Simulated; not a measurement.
System: Te3As2.

The calculation's input:

```
crystal:
  lattice:
    - [1.9985730639, 1.1269177606, 9.9736276401]
    - [-2.0452673105, 1.2077945681, 9.9736276401]
    - [0.0466942466, -2.3347123287, 9.9736276401]
  atoms:
    - { symbol: As, position: [0.3870924958, 0.4028589419, 0.3944660075] }
    - { symbol: As, position: [0.6129075042, 0.5971410581, 0.6055339925] }
    - { symbol: Te, position: [0.2307523958, 0.2065169699, 0.2183004441] }
    - { symbol: Te, position: [0.7692476042, 0.7934830301, 0.7816995559] }
    - { symbol: Te, position: [0.0, 0.0, 0.0] }
kpoints:
  mp_grid: { grid: [4, 4, 4] }
  band_path:
    path:
      - [0.0, 0.0, 0.0]
      - [0.5, 0.5, 0.5]
      - [0.8242004228, 0.1757995772, 0.5]
      - [0.5, -0.1757995772, 0.1757995772]
      - [0.5, 0.0, 0.0]
      - [0.3378997886, -0.3378997886, 0.0]
      - [0.6621002114, 0.0, 0.3378997886]
      - [0.5, 0.0, 0.5]
      - [0.25, 0.375, 0.375]
      - [0.485677, 0.338542, 0.486979]
      - [0.335938, 0.436198, 0.436198]
    npoints: 1
hamiltonian:
  xc: hse06
scf:
  occupations: { method: fermi_dirac, width: 0.02 }
  n_extra_bands: 5
output:
  forces: true
  stress: true
  eigenvalues: true
  write_density: true
  write_potential: true
  elf: true
  volumetric_format: npy
```

Launched as:

```sh
dft run input.yaml --threads 2 --pin off --max-ram 2211MiB --backend cpu --events-out ev --progress --plain --runs-dir out
```

Below, planes, directions and counts refer to the conventional cell (a = 3.97 Å, b = 4.04 Å, c = 10.23 Å, α = 78.87°, β = 78.94°, γ = 61.73°).

Space group P-1; started from the tetradymite prototype, which need not be the ambient phase; changed on purpose from its base cell (shear xy strain -4.0%).

Method: DFT, HSE06, plane waves, PAW.

### What will maps of the valence pseudo-density and electron localisation function show?

Te–As (2.81 Å): the density is about 0.38 e/Å³ at the midpoint; the ELF peaks at about 0.70 between the atoms.
Te–As (2.96 Å): ρ at the midpoint is about 0.28 e/Å³; the ELF peaks at about 0.65 between the atoms.

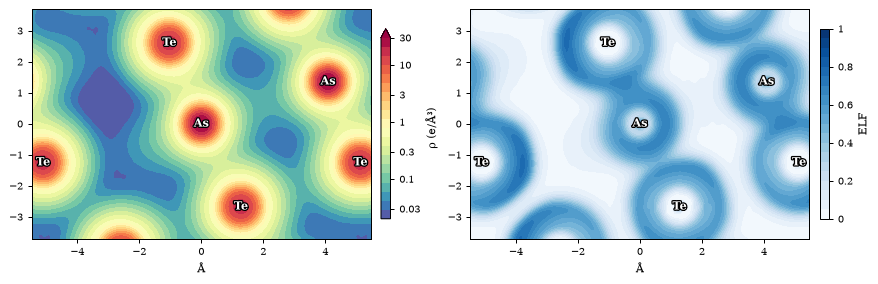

Computed valence pseudo-density and electron localisation function on the (11̄0) plane of the conventional cell, in this order. 

In a PAW calculation such maps are meaningful between the atoms, not at the nuclei.

Time and hardware: the HSE06 single point behind this (5 atoms in its input) took 6.7 min (wall time) on 2 threads of Intel Xeon 6975P-C (Granite Rapids). The host was shared, so the time is rough. The program was a development build.
